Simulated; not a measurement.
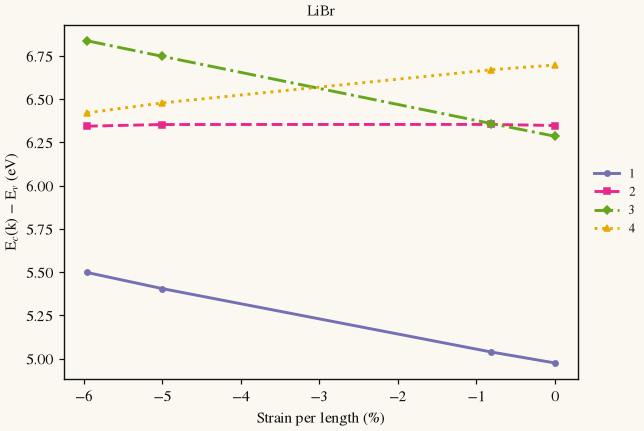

Lowest conduction level at each named k point, counted from the valence-band top at Γ. The names follow the standardised cell of this lattice; in reduced coordinates of the cell that was run, L is (0.5, 0, 0.5), A is (0, 0, 0.5) and K is (0.333, 0.333, 0). The curves are numbered.

System: wurtzite LiBr, space group P6_3mc (No. 186), 4 atoms in the cell, relaxed with r2SCAN; unstrained, a = 4.158 Å, c = 6.687 Å (hexagonal axes). All lengths are scaled by the strain listed, and the atoms are relaxed again with r2SCAN. Points keep the names and reduced coordinates of the unstrained primitive cell. Method: PBE, built-in PAW set, no spin polarisation, no spin-orbit coupling, 12×12×4 k mesh, 420 eV cutoff, Fermi-Dirac smearing of 0.02 eV.

Which curve belongs to which k point: A, K, L and Γ?

1 is Γ; 2 is L; 3 is A; 4 is K. Γ falls by 0.53 eV, L stays within 0.01 eV, A falls by 0.55 eV and K rises by 0.28 eV.

Which of these conduction levels is lowest, and does that change?

The lowest is the one at Γ, over the whole range, so among these points the gap stays direct.

Spin-orbit coupling is left out, which matters for Br. LDA, GGA and most meta-GGA functionals understate gaps. The usual form of LiBr is rocksalt.

Run times: 4 timed runs behind this (PBE single point; inputs of 4 atoms) needed 1.5 to 16 s of wall time each, on 2 to 4 threads (processor not recorded). Launch command of the longest: `dft run input.yaml --threads 2 --pin off --max-ram 2211MiB --backend cpu --events-out ev --progress --plain --runs-dir out`. The program was a development build.
